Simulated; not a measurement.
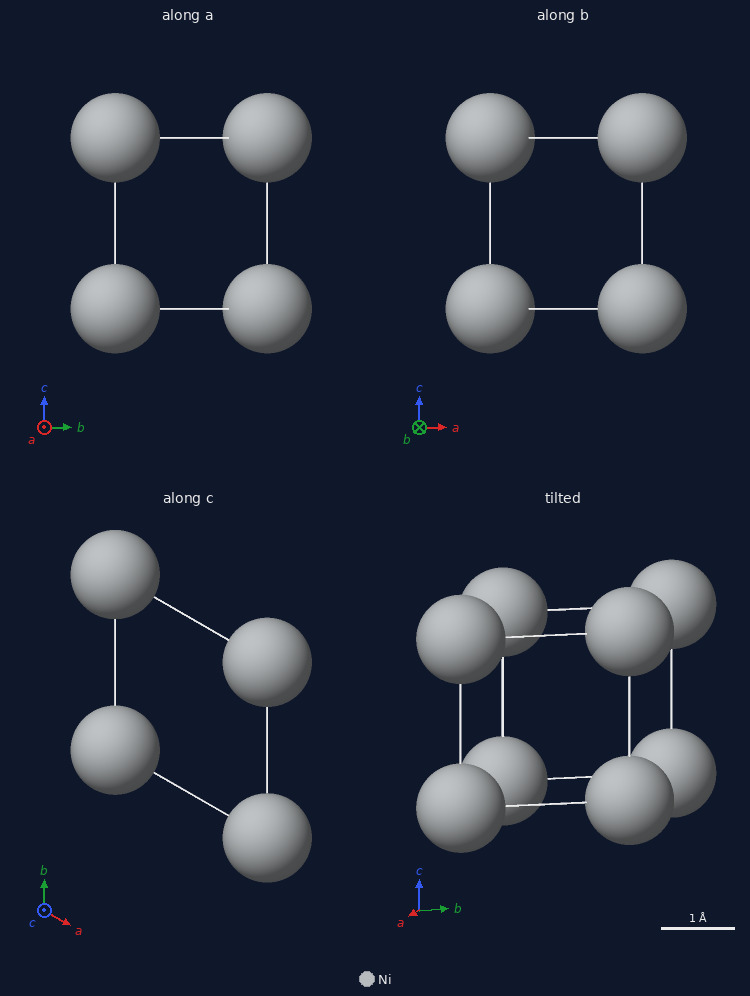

Spheres-only representation of a periodic structure, projected along the a axis, along the b axis, along the c axis and slightly off an axis. The wireframe shows the conventional unit cell.

Lattice parameters: a = 2.412 Å, b = 2.412 Å, c = 2.348 Å, α = 90.00°, β = 90.00°, γ = 120.00°. Put a along x and b in the xy plane.

> Turn the picture into a POSCAR file.

```
Ni
1.0
     2.412    0.000    0.000
    -1.206    2.089    0.000
     0.000    0.000    2.348
Ni
1
Direct
  0.0000 0.0000 0.0000
```

The cell started as a structure type filled with this element by a generator (whether the element takes this form wasn't checked). The final geometry of a relaxation with DFT PBE, scalar-relativistic, plane waves, PAW is shown.

Timing: the PBE cell relaxation behind this took 2.1 min of wall time on one thread (processor not recorded). The program was a development build.
